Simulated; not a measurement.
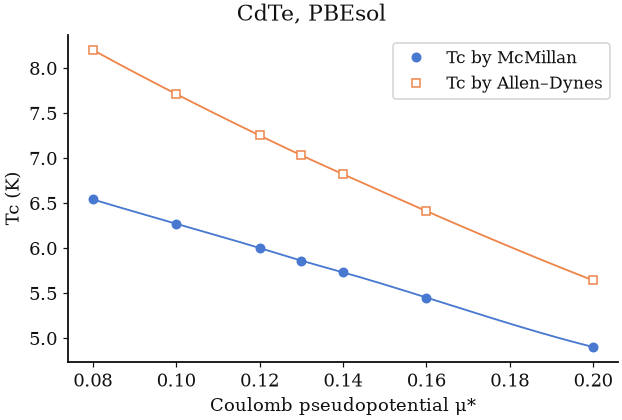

The figure shows the Tc by McMillan and Tc by Allen–Dynes against Coulomb pseudopotential μ* for CdTe, space group Fm-3m (No. 225) (cell built by us, not taken from a database).

Cell as given: a = 4.243 Å, b = 4.243 Å, c = 4.243 Å, α = 60.00°, β = 60.00°, γ = 60.00°; 2 atoms.

How it was computed, with an electronic-structure code: plane-wave density functional theory, PAW datasets, Methfessel-Paxton smearing 0.2 eV: electron-phonon coupling from a displaced supercell and closed forms of the transition temperature against the Coulomb pseudopotential; spin fluctuations left out. Level: PBEsol, no spin polarisation.

- PAW set: soft_2
- wave cutoff: 420 eV
- k mesh: 10×10×10
- supercell: (2, 2, 2)
- fine mesh: 20×20×20

### How does the Tc by McMillan vary with Coulomb pseudopotential μ*?

It falls from 6.54 K at Coulomb pseudopotential μ* 0.08 to 4.90 K at 0.20.

### How does the Tc by Allen–Dynes vary with Coulomb pseudopotential μ*?

It falls from 8.20 K at Coulomb pseudopotential μ* 0.08 to 5.64 K at 0.20.

Keep in mind: no spin-orbit coupling, which matters for these elements; not converged in the fine mesh; small supercell, couplings not converged in it.

The PBEsol phonon run behind this took 84 s on 8 threads of Arm Neoverse V1, with a peak memory of 3.5 GiB. Launch command: `dft run input.yaml --threads 8 --pin off --max-ram 15360MiB --backend cpu --events-out ev --progress --plain --runs-dir out`. The host was shared with other jobs. The program was a development build.
